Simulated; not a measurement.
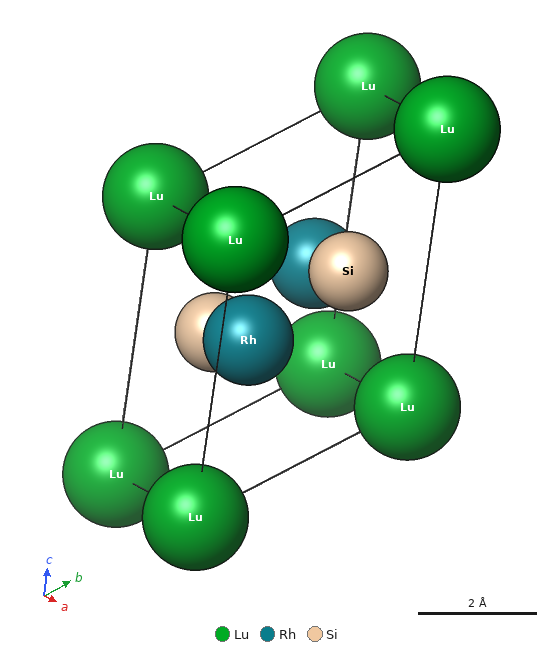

Crystal structure, spheres-only style, seen slightly off an axis. The box is the simulation cell; atoms on or close to its faces, edges and corners are drawn wherever they repeat.

Here is the input:
```yaml
crystal:
  lattice:
    - [0.0, 4.151112, 0.0]
    - [4.151112, 0.0, 0.0]
    - [2.075556, 2.075556, -4.728409]
  atoms:
    - { symbol: Lu, position: [0.0, 0.0, 0.0] }
    - { symbol: Rh, position: [0.75, 0.25, 0.5] }
    - { symbol: Rh, position: [0.25, 0.75, 0.5] }
    - { symbol: Si, position: [0.278, 0.278, 0.444] }
    - { symbol: Si, position: [0.722, 0.722, 0.556] }
  symmetry: { tolerance: 0.0003 }
kpoints:
  mp_grid: { grid: [3, 3, 3], shift: [0, 0, 0] }
magnetization:
  spin_polarized: false
scf:
  occupations: { method: fermi_dirac }
hamiltonian:
  pseudopotentials: { kind: paw }
  xc: hse06
basis:
  ecutwfc: 420
  fft_grid_basis: typed
output:
  forces: true
  stress: true
  eigenvalues: true
  bader: true
  populations: true
  elf: true
  write_potential: true
  volumetric_format: npy
  dos:
    e_range: [-12, 8]
    de: 0.05
    projected: { site_lists: { Lu: [Lu], Rh: [Rh], Si: [Si] } }
  write_density: true
```
Run as:
```sh
dft run input.yaml --threads 2 --pin off --max-ram 5120MiB --backend cpu --events-out ev --progress --plain --runs-dir out
```

The numbers come from DFT, PAW plane waves, HSE06, using wavefunction cutoff 420 eV, 3×3×3 k-mesh, Fermi-Dirac smearing of 0.1 eV, no spin polarisation. The pressure of the cell is 53 GPa.

Question: How are the electrons shared out in a Bader analysis?

Answer: Lu +1.66 e; Si +1.51 e; Rh -2.34 e.

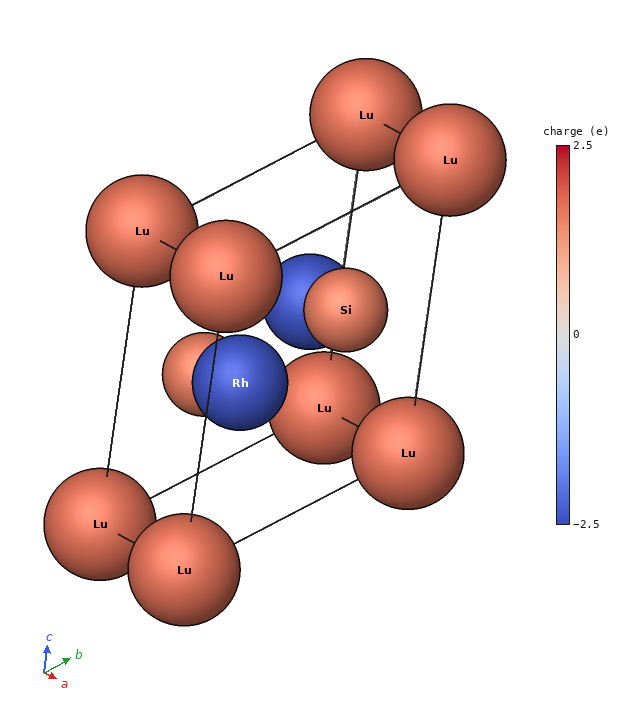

The atoms coloured by those charges.

Shown is a generated cell, made by putting these elements into a known structure type (the compound may or may not exist in this form), as it stood before any relaxation. The program was used for an electronic-structure calculation on it.

At this level of theory the cell isn't at rest (compressed, at 53 GPa and force components up to 4.8 eV/Å), so its distances can differ from those at equilibrium, the more so the softer the solid.

Cost: the run behind this (5 atoms in its input) took 41 s on 2 threads (processor not recorded). The program was a development build.
